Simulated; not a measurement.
**Geometry relaxation, with input and output: ThN**

The run: geometry relaxation of ThN (P4₂/mmc, 4 atoms in the cell). Method and program: DFT LDA, scalar-relativistic, plane waves, PAW, no spin polarisation.

The structure was built on a prototype by a generator; it need not be a known phase. It belongs to a series of runs on one base structure; here: volume × 1.040. Figures and captions count atoms from 1; the log counts them from 0 in places.

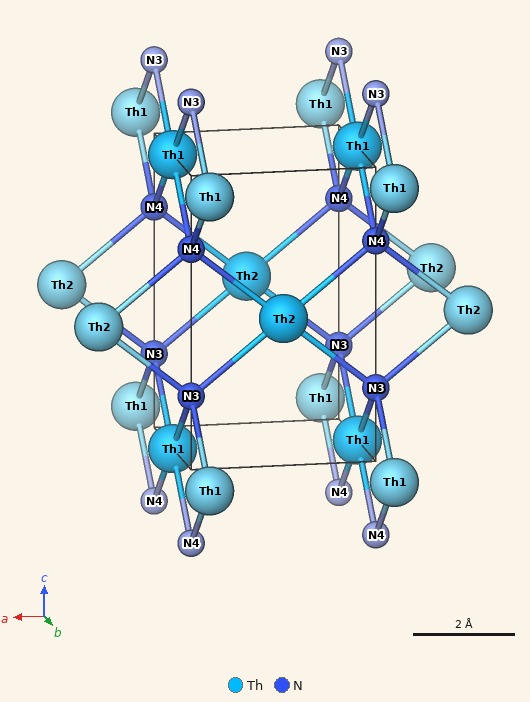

*The input geometry (ball-and-stick view of the cell of the calculation, seen at an oblique angle; neighbours outside the cell are drawn fainter; atoms are numbered from 1 in the order of the input).*

Near neighbours in the crystal (not all of them lie inside the picture): Th has 4 N at 2.40 Å; N has 4 Th at 2.40 Å.

**Input**
```yaml
crystal:
  lattice:
    - [3.7424911504, 0.0, 0.0]
    - [0.0, 3.7424911504, 0.0]
    - [0.0, 0.0, 5.9987013409]
  atoms:
    - { symbol: Th, position: [0.0, 0.5, 0.0] }
    - { symbol: Th, position: [0.5, 0.0, 0.5] }
    - { symbol: "N", position: [0.0, 0.0, 0.25] }
    - { symbol: "N", position: [0.0, 0.0, 0.75] }
basis:
  ecutwfc: 420
  ecutrho_ratio: 4
kpoints:
  mp_grid: { grid: [8, 8, 6] }
hamiltonian:
  xc: lda
scf:
  occupations: { method: gaussian, width: 0.05 }
output:
  forces: true
  stress: true
  eigenvalues: true
  write_density: true
  write_potential: true
  elf: true
  volumetric_format: npy
relax:
  f_tol: 0.01
  max_steps: 40
  cell: { stress_tol: 0.1, fix: [volume] }
```

Run as:
```bash
dft run input.yaml --threads 4 --pin off --max-ram 4096MiB --backend cpu --events-out ev --progress --plain --runs-dir out
```

**The program's output**
```
Engine: dft, aarch64-unknown-linux-gnu
Pseudopotentials: kind: paw
Pseudopotential: Th, paw, valence charge 12, recommended cutoff 420 eV (normal), Th.paw
Pseudopotential: N, paw, valence charge 5, recommended cutoff 420 eV (normal), N.paw
Functional definition: SPW92
  exchange = slater_x
  correlation = pw_c
Crystal: 4 atoms, lattice volume = 84.019 Å³
Basis set: ecut = 420 eV, 1653 PW (Γ)
Bands: 21, of which v1, the nominal top of the filled ones, is band 17 counted from 1 (16 counted from 0)
Symmetry: 16 space group operations
Space group: P42/mmc (ITA 131), of the structure as read, at distance tolerance 4.4e-5 Å
k-points: 60 of 384
Non-local potential: Th, projectors of the file, l = 0: 3, l = 1: 2, l = 2: 2, l = 3: 3
Non-local potential: N, projectors of the file, l = 0: 2, l = 1: 2, l = 2: 1
PAW form: soft (Blöchl's): semilocal exchange-correlation on the pseudo side does not see the compensation charge
PAW frozen core: Th, regenerated for the run's functional, and the local potential with it (the file was generated under x = pbe(κ = 0.804, μ = 0.2195149727645171), c = pbe(β = 0.06672455060314922))
PAW frozen core: N, regenerated for the run's functional, and the local potential with it (the file was generated under x = pbe(κ = 0.804, μ = 0.2195149727645171), c = pbe(β = 0.06672455060314922))
PAW one-centre angular grid: Th, 590 points (default); XC on 64 Gauss nodes
PAW one-centre angular grid: N, 110 points (default); XC on 64 Gauss nodes
Initial density: superposition of atomic densities (neutral atoms: chi_scale 0, normalization atom), corrected by the library's trained network
Initial wavefunctions: pseudopotential atomic-orbital guess
Functional: x = slater, c = lda
SCF iter   1: F=—  HF=-26497.993684 eV  |F-HF|=—  |Δ(HF+E_count)|=         —  Δρ=6.15e-3  dr2=1.95e-2  ethr=1.77e-3  ⟨swp⟩=6.0  Hψ=6037  notcnv=0
preconditioner: auto → none  [insulator: Δε(μ)=0.104 eV  Ē_g=11.195 eV  σ=0.050 eV  W_gap=0.60  n_scr=16 (ndim 8)  ℏωp=22.2 eV  f_vac=0.000  D(μ)=0.86/eV (n_scr^D=2)  ε∞_Penn≈4.9]
SCF iter   2: F=—  HF=-26497.988857 eV  |F-HF|=—  |Δ(HF+E_count)|=   4.83e-3  Δρ=3.17e-3  dr2=7.34e-3  ethr=5.72e-5  ⟨swp⟩=2.9  Hψ=2635  notcnv=0  defer=2
SCF iter   3: F=—  HF=-26497.988997 eV  |F-HF|=—  |Δ(HF+E_count)|=   1.41e-4  Δρ=2.96e-3  dr2=8.15e-3  ethr=2.16e-5  ⟨swp⟩=2.2  Hψ=2020  notcnv=0  defer=2
SCF iter   4: F=—  HF=-26497.987537 eV  |F-HF|=—  |Δ(HF+E_count)|=   1.46e-3  Δρ=3.71e-4  dr2=5.08e-5  ethr=2.16e-5  ⟨swp⟩=2.0  Hψ=1863  notcnv=0  defer=2
SCF iter   5: F=—  HF=-26497.987547 eV  |F-HF|=—  |Δ(HF+E_count)|=   1.07e-5  Δρ=5.63e-5  dr2=1.76e-6  ethr=1.49e-7  ⟨swp⟩=2.5  Hψ=2188  notcnv=0  defer=2
SCF iter   6: F=-26497.987547 eV  HF=-26497.987547 eV  |F-HF|=6.79e-9  |Δ(HF+E_count)|=   1.06e-7  Δρ=1.41e-5  dr2=9.20e-8  ethr=2.94e-10  ⟨swp⟩=8.9  Hψ=10319  notcnv=0
SCF 1 converged in 6 iterations: F = -26497.987547 eV  dr2 = 9.20e-8
  greatest PAW one-centre occupation: 0.981 electrons in one spin orbital (limit 2), on the Th atom at site 1 (counted from 0), in its partial waves of l = 0
relax step   1: F+E_penalty+E_count = -26497.98754737 eV  Δ(F+E_penalty+E_count) = +0.000e0 eV  max|allowed force component| = 1.183e-29 eV/Å  Δτ_max = 0.0000 Å  P = -5.205 GPa  Ω = 84.019 Å³  fix = [volume]  reactions: volume -5.205 GPa  (6 SCF iters, dr2 threshold 1.00e-7 eV, accepted)
Basis set: ecut = 420 eV, 1635 PW (Γ)
Initial density: handed on by an earlier stage of this run
Initial wavefunctions: those handed on with the density
iter 1 solved again at ethr=2.86e-7 eV; its pass at ethr=3.10e-3 eV (dr2=9.73e-5 eV) is discarded
SCF iter   1: F=—  HF=-26497.987309 eV  |F-HF|=—  |Δ(HF+E_count)|=         —  Δρ=3.74e-4  dr2=1.11e-4  ethr=2.86e-7  ⟨swp⟩=2.5  Hψ=9230  notcnv=0
preconditioner: auto → none  [insulator: Δε(μ)=0.108 eV  Ē_g=11.188 eV  σ=0.050 eV  W_gap=0.62  n_scr=16 (ndim 8)  ℏωp=22.2 eV  f_vac=0.000  D(μ)=0.87/eV (n_scr^D=2)  ε∞_Penn≈4.9]
SCF iter   2: F=—  HF=-26497.987286 eV  |F-HF|=—  |Δ(HF+E_count)|=   2.35e-5  Δρ=2.26e-4  dr2=4.17e-5  ethr=2.86e-7  ⟨swp⟩=2.1  Hψ=2023  notcnv=0
SCF iter   3: F=—  HF=-26497.987286 eV  |F-HF|=—  |Δ(HF+E_count)|=   2.89e-7  Δρ=1.71e-4  dr2=2.89e-5  ethr=1.23e-7  ⟨swp⟩=2.0  Hψ=1799  notcnv=0
SCF iter   4: F=—  HF=-26497.987281 eV  |F-HF|=—  |Δ(HF+E_count)|=   5.23e-6  Δρ=3.61e-5  dr2=5.01e-7  ethr=8.51e-8  ⟨swp⟩=2.0  Hψ=1737  notcnv=0
SCF iter   5: F=-26497.987281 eV  HF=-26497.987281 eV  |F-HF|=2.55e-10  |Δ(HF+E_count)|=   1.02e-7  Δρ=2.79e-6  dr2=4.20e-9  ethr=2.79e-10  ⟨swp⟩=10.0  Hψ=9379  notcnv=0
SCF 2 converged in 5 iterations: F = -26497.987281 eV  dr2 = 4.20e-9
  greatest PAW one-centre occupation: 0.981 electrons in one spin orbital (limit 2), on the Th atom at site 0 (counted from 0), in its partial waves of l = 0
relax step   2: F+E_penalty+E_count = -26497.98728095 eV  Δ(F+E_penalty+E_count) = +2.664e-4 eV  max|allowed force component| = 1.041e-17 eV/Å  Δτ_max = 0.0000 Å  P = -5.172 GPa  Ω = 84.019 Å³  energy of the carried Pulay correction = +2.144e-5 eV  fix = [volume]  (5 SCF iters, dr2 threshold 9.49e-8 eV, rejected (line search))
iter 1 solved again at ethr=1.32e-7 eV; its pass at ethr=3.10e-3 eV (dr2=4.50e-5 eV) is discarded
SCF iter   1: F=—  HF=-26497.987669 eV  |F-HF|=—  |Δ(HF+E_count)|=         —  Δρ=2.48e-4  dr2=4.98e-5  ethr=1.32e-7  ⟨swp⟩=2.8  Hψ=9175  notcnv=0
preconditioner: auto → none  [insulator: Δε(μ)=0.107 eV  Ē_g=11.188 eV  σ=0.050 eV  W_gap=0.62  n_scr=16 (ndim 8)  ℏωp=22.2 eV  f_vac=0.000  D(μ)=0.87/eV (n_scr^D=2)  ε∞_Penn≈4.9]
SCF iter   2: F=—  HF=-26497.987658 eV  |F-HF|=—  |Δ(HF+E_count)|=   1.11e-5  Δρ=1.53e-4  dr2=1.94e-5  ethr=1.32e-7  ⟨swp⟩=2.1  Hψ=2008  notcnv=0
SCF iter   3: F=—  HF=-26497.987658 eV  |F-HF|=—  |Δ(HF+E_count)|=   1.96e-7  Δρ=1.12e-4  dr2=1.25e-5  ethr=5.71e-8  ⟨swp⟩=2.0  Hψ=1799  notcnv=0
SCF iter   4: F=—  HF=-26497.987652 eV  |F-HF|=—  |Δ(HF+E_count)|=   6.35e-6  Δρ=2.36e-5  dr2=2.16e-7  ethr=3.66e-8  ⟨swp⟩=2.0  Hψ=1733  notcnv=0
SCF iter   5: F=—  HF=-26497.987655 eV  |F-HF|=—  |Δ(HF+E_count)|=   2.82e-6  Δρ=1.79e-6  dr2=1.79e-9  ethr=6.37e-10  ⟨swp⟩=1.8  Hψ=1883  notcnv=0
SCF iter   6: F=-26497.987655 eV  HF=-26497.987655 eV  |F-HF|=0.00e0  |Δ(HF+E_count)|=  2.87e-10  Δρ=3.74e-7  dr2=5.11e-11  ethr=1.00e-12  ⟨swp⟩=7.5  Hψ=7322  notcnv=0
the search or the solves at the SCF's close seem to have found levels that the self-consistency loop had missed (the run counts 1). By its estimate they hold under 1e-12 electrons; where the run keeps them, the occupations were computed again with them
SCF 3 converged in 6 iterations: F = -26497.987655 eV  dr2 = 5.11e-11
relax step   3: F+E_penalty+E_count = -26497.98765480 eV  Δ(F+E_penalty+E_count) = -1.074e-4 eV  max|allowed force component| = 2.082e-17 eV/Å  Δτ_max = 0.0000 Å  P = -5.194 GPa  Ω = 84.019 Å³  energy of the carried Pulay correction = +7.210e-6 eV  fix = [volume]  reactions: volume -5.194 GPa  (6 SCF iters, accepted)
Initial wavefunctions: pseudopotential atomic-orbital guess (no wavefunctions were taken with the density)
iter 1 solved again at ethr=4.40e-8 eV; its pass at ethr=3.10e-3 eV (dr2=1.49e-5 eV) is discarded
SCF iter   1: F=—  HF=-26497.987642 eV  |F-HF|=—  |Δ(HF+E_count)|=         —  Δρ=7.12e-6  dr2=4.04e-9  ethr=4.40e-8  ⟨swp⟩=4.0  Hψ=10267  notcnv=0
preconditioner: auto → none  [insulator: Δε(μ)=0.107 eV  Ē_g=11.189 eV  σ=0.050 eV  W_gap=0.61  n_scr=16 (ndim 8)  ℏωp=22.2 eV  f_vac=0.000  D(μ)=0.87/eV (n_scr^D=2)  ε∞_Penn≈4.9]
SCF iter   2: F=—  HF=-26497.987641 eV  |F-HF|=—  |Δ(HF+E_count)|=   6.12e-7  Δρ=3.55e-6  dr2=9.87e-10  ethr=1.19e-11  ⟨swp⟩=3.4  Hψ=3104  notcnv=0
SCF iter   3: F=—  HF=-26497.987641 eV  |F-HF|=—  |Δ(HF+E_count)|=   2.60e-9  Δρ=1.20e-6  dr2=1.43e-9  ethr=2.90e-12  ⟨swp⟩=2.0  Hψ=1800  notcnv=0
SCF iter   4: F=-26497.987641 eV  HF=-26497.987641 eV  |F-HF|=0.00e0  |Δ(HF+E_count)|=  2.87e-10  Δρ=1.75e-7  dr2=1.11e-11  ethr=1.00e-12  ⟨swp⟩=6.8  Hψ=7710  notcnv=0
SCF 4 converged in 4 iterations: F = -26497.987641 eV  dr2 = 1.11e-11
relax step   4: F+E_penalty+E_count = -26497.98764137 eV  Δ(F+E_penalty+E_count) = +1.344e-5 eV  max|allowed force component| = 1.041e-17 eV/Å  Δτ_max = 0.0000 Å  P = -5.194 GPa  Ω = 84.019 Å³  fix = [volume]  reactions: volume -5.194 GPa  stress off target by 5.05e-3 GPa on what of the cell is left free  SCF on the basis re-selected at this cell (its energy is not comparable with the rows above)  (4 SCF iters)
```

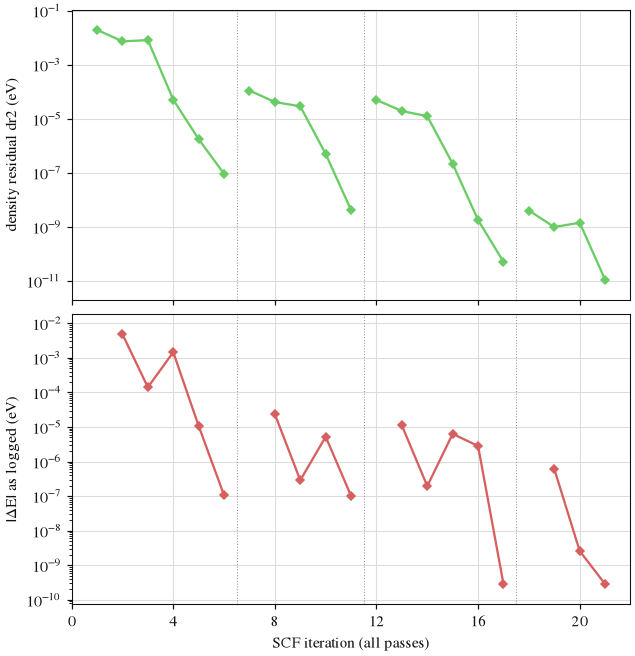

*Convergence of the self-consistent field: density residual dr2 and size of the energy change against the SCF iteration. The dotted lines part the SCF passes of the relaxation: geometry steps, rejected trials and re-solves on a re-selected basis.*

The passes take 6, 5, 6 and 4 iterations.

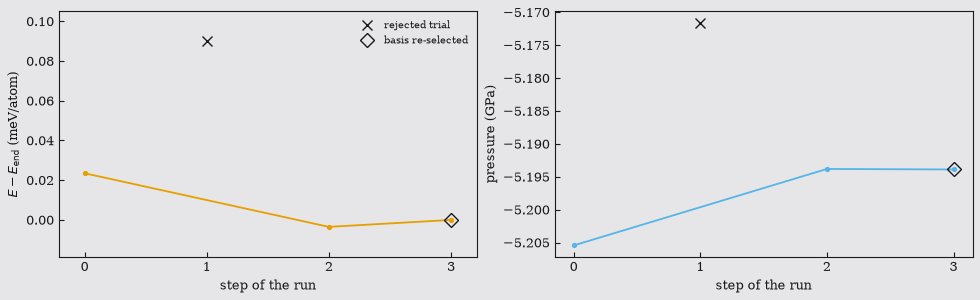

*Progress of the relaxation, step by step (the first geometry is step 0 here and step 1 in the log).*

No atom moves by more than 0.005 Å relative to the cell. The space group stays P4_2/mmc (No. 131). The energy falls by next to nothing (0.0 meV per atom) in 2 geometry steps. All forces vanish by symmetry, so only the cell relaxes. The pressure goes from −5.21 to −5.19 GPa. The line search rejected the trial step at point 1 (counted from 0) and went back. A last SCF at the same geometry on a re-selected plane-wave basis shifts the energy by +0.0 meV per atom. (Atoms are counted from 1 in the order of the input.)

```
basis re-selected at this cell: Δ(F+E_penalty+E_count) = +1.344e-5 eV, ΔP = -0.000 GPa vs the last step (what re-selecting the basis moved, of the pressure what is left beyond the Pulay correction that the steps carried, after the strain that the cell walked since its last selection, with what the two solves' SCF thresholds leave and, on support functions, any second-order correction that the steps lacked; it is no measure of the basis error at this ecutwfc). This SCF's stress stands 5.05e-3 GPa from its target on what of the cell is left free (relax.cell.stress_tol is 1.00e-1 GPa) and its largest allowed force component is 1.04e-17 eV/Å (relax.f_tol is 1.00e-2 eV/Å): within both
SCF converged after 4 iterations
Free energy (F): -26497.987641 eV
Harris-Foulkes:  -26497.987641 eV  (|F-HF|=0.00e0)
Internal energy: -26497.986559 eV  (E = F + TS)
E sigma→0 (E₀):  -26497.987100 eV
Entropy (-TS):   -0.001083 eV (-0.271 meV/atom)
Fermi energy:    12.732453 eV
--- Per-component energies (eV) ---
  E_band       = -11.286913
  E_kinetic    = 712.456149
  E_local      = -1215.880342  (includes V_loc(G=0)·N_el)
  E_nonlocal   = 418.535338
  E_hartree    = 360.547703
  E_xc         = -891.694026
  E_vxc        = -509.898838  (∫ρ·V_xc dr)
  E_paw        = -23616.082732  (= ΣΔE_a)
  E_vpaw       = -137.594740  (= ΣTr[D̂ρ^β])
  E_aug_tail   = 0.000175  (compensation charges beyond the density's cutoff)
  E_ewald      = -2266.510670
  E_core_change = 0.641846  (= ΣΔE_core)
  E_smearing   = -0.001083  (= −TS)
  E_closure    = 0.000000  (closes the sum)
  Σ components = -26497.987641   (vs F -26497.987641, Δ=0.00e0)
--- Forces (eV/Å), atoms counted from 1 ---
  atom   1  Th     0.00000000     0.00000000     0.00000000
  atom   2  Th    -0.00000000    -0.00000000     0.00000000
  atom   3  N      0.00000000     0.00000000    -0.00000000
  atom   4  N      0.00000000     0.00000000     0.00000000
  max |Σ_I F_I| component: 1.39e-17 eV/Å
--- Stress (GPa, compression-positive) ---
       -5.191358       0.000000       0.000000
        0.000000      -5.191358       0.000000
        0.000000       0.000000      -5.198930
  P = ⅓ Tr σ = -5.1939 GPa (-51.939 kbar)
--- Band table (eV; the first three rows and the last of 60) ---
  k-point 0: bands = ["-26.1694", "-26.0718", "-5.8338", "-3.9707", "-3.9707", "-3.7139", "-3.5460", "-3.5460", "-0.9227", "2.2444", "7.4554", "8.9782", "8.9782", "9.9633", "10.9113", "11.0748", "11.0748", "11.6976", "14.5719", "15.2446", "15.2708"]
  k-point 1: bands = ["-26.1629", "-26.0784", "-5.7389", "-3.9639", "-3.9444", "-3.9444", "-3.5757", "-3.5757", "-0.6212", "2.0473", "7.6602", "9.0291", "9.0291", "10.0752", "10.6375", "11.0416", "11.0416", "11.7110", "14.3644", "14.8951", "15.4077"]
  k-point 2: bands = ["-26.1452", "-26.0964", "-5.4619", "-4.4894", "-3.8723", "-3.8723", "-3.6546", "-3.6546", "0.0530", "1.5274", "8.2067", "9.1380", "9.1380", "9.7777", "10.6213", "10.9664", "10.9664", "11.5996", "14.0522", "14.4941", "15.3945"]
  k-point 59: bands = ["-26.0202", "-26.0202", "-5.5842", "-5.5842", "-4.5053", "-4.5053", "-4.1639", "-4.1639", "1.2156", "1.2156", "9.2076", "9.2076", "9.6599", "9.6599", "11.2553", "11.2553", "12.9206", "12.9206", "14.3379", "14.3379", "15.3963"]
--- Relaxed structure (3 steps of the walk, 2 accepted, 1 SCFs on fresh bases) ---
  F+E_penalty+E_count = -26497.98764137 eV   max|allowed force component| = 1.041e-17 eV/Å   (the final SCF, on the basis selected at the relaxed cell)
  cell:  # Å, volume = 84.0193 Å³
    - [3.7449284088006483, -2.0570823565576766e-35, 0.0]
    - [-2.0570823565576766e-35, 3.7449284088006483, 0.0]
    - [0.0, 0.0, 5.990895783061711]
  atoms:
    - { symbol: Th, position: [-4.577109566032885e-50, 0.5, 0.0] }
    - { symbol: Th, position: [0.5, -1.508441583258283e-48, 0.49999999999999994] }
    - { symbol: N, position: [-8.090086901792236e-48, 7.770139962173333e-49, 0.24999999999999997] }
    - { symbol: N, position: [-6.627472320677255e-48, -6.856005848976471e-49, 0.7499999999999999] }
```

**Trajectory as extended XYZ (Å, eV, eV/Å), 4 frames, from step=1 to step=4**
```
4
Lattice="3.7425 0.0000 0.0000 0.0000 3.7425 0.0000 0.0000 0.0000 5.9987" Properties=species:S:1:pos:R:3:forces:R:3 step=1 energy=-26497.98755 pressure_GPa=-5.21
Th    0.0000    1.8712    0.0000    0.0000   0.0000   0.0000
Th    1.8712    0.0000    2.9994    0.0000   0.0000   0.0000
N     0.0000    0.0000    1.4997    0.0000   0.0000   0.0000
N     0.0000    0.0000    4.4990    0.0000   0.0000   0.0000
4
Lattice="3.7498 0.0000 0.0000 0.0000 3.7498 0.0000 0.0000 0.0000 5.9755" Properties=species:S:1:pos:R:3:forces:R:3 step=2 energy=-26497.98728 pressure_GPa=-5.17 accepted=F
Th    0.0000    1.8749    0.0000    0.0000   0.0000   0.0000
Th    1.8749    0.0000    2.9877    0.0000   0.0000   0.0000
N     0.0000    0.0000    1.4939    0.0000   0.0000   0.0000
N     0.0000    0.0000    4.4816    0.0000   0.0000   0.0000
4
Lattice="3.7449 0.0000 0.0000 0.0000 3.7449 0.0000 0.0000 0.0000 5.9909" Properties=species:S:1:pos:R:3:forces:R:3 step=3 energy=-26497.98766 pressure_GPa=-5.19
Th    0.0000    1.8725    0.0000    0.0000   0.0000   0.0000
Th    1.8725    0.0000    2.9954    0.0000   0.0000   0.0000
N     0.0000    0.0000    1.4977    0.0000   0.0000   0.0000
N     0.0000    0.0000    4.4932    0.0000   0.0000   0.0000
4
Lattice="3.7449 0.0000 0.0000 0.0000 3.7449 0.0000 0.0000 0.0000 5.9909" Properties=species:S:1:pos:R:3:forces:R:3 step=4 energy=-26497.98764 pressure_GPa=-5.19
Th    0.0000    1.8725    0.0000    0.0000   0.0000   0.0000
Th    1.8725    0.0000    2.9954    0.0000   0.0000   0.0000
N     0.0000    0.0000    1.4977    0.0000   0.0000   0.0000
N     0.0000    0.0000    4.4932    0.0000   0.0000   0.0000
```

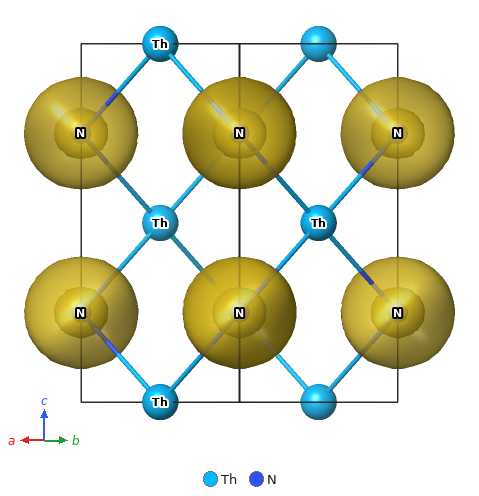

*Isosurface of the electron localisation function at 0.7 (yellow), seen along [110]. Only the valence region is drawn (cores and ρ < 0.01 e/Å³ removed). Sticks mark near contacts. The outline is the cell set on symmetry axes.*

Along the contacts the grid gives the following. Th–N (2.40 Å): the ELF peaks at about 0.80 in the valence shell of N, 0.6 Å from its nucleus, and drops to about 0.30 between the two atoms; a polar contact without a shared pair, in a metal. The plotted fields are those of the smooth pseudo-waves, so they aren't physical inside the PAW spheres.

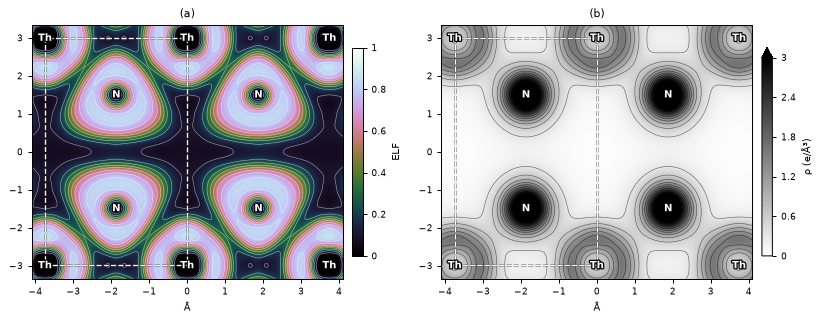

*(a) ELF; (b) valence electron density on the (010) plane of the conventional cell.*

Atoms in the plane: Th and N. Th–N (2.40 Å): ρ at the midpoint is about 0.58 e/Å³; the ELF peaks at about 0.80 in the valence shell of N, 0.6 Å from its nucleus, and drops to about 0.30 between the two atoms; no shared pair; the contact is polar. Away from the nuclei the density in this plane falls to 0.03 e/Å³ at its lowest. The strong features right at Th lie inside the PAW spheres (semicore, d or f shells) and say nothing about bonding.

**Results in brief**

```tsv
quantity	value
outcome	converged
space group (tolerance 0.01 Å)	P4₂/mmc (131)
electrons treated	34
free energy	−26497.9876 eV
Fermi energy	12.732 eV
gap on the k-point mesh	none (metallic)
pressure	−5.19 GPa
final volume	84.02 Å³
largest force (length of the vector) at the end	under 0.001 eV/Å
final cell	a = 3.745 Å, b = 3.745 Å, c = 5.991 Å, α = 90.00°, β = 90.00°, γ = 90.00°
hardware	4 threads of Arm Neoverse N1, 16 GiB of memory available, shared host
wall time	15 s (CPU time 57 s)
peak memory	0.45 GiB
```

Spin–orbit coupling is left out, which matters for Th. The cell is under a tension of 5.2 GPa at this level, so it is not at its volume of zero pressure.
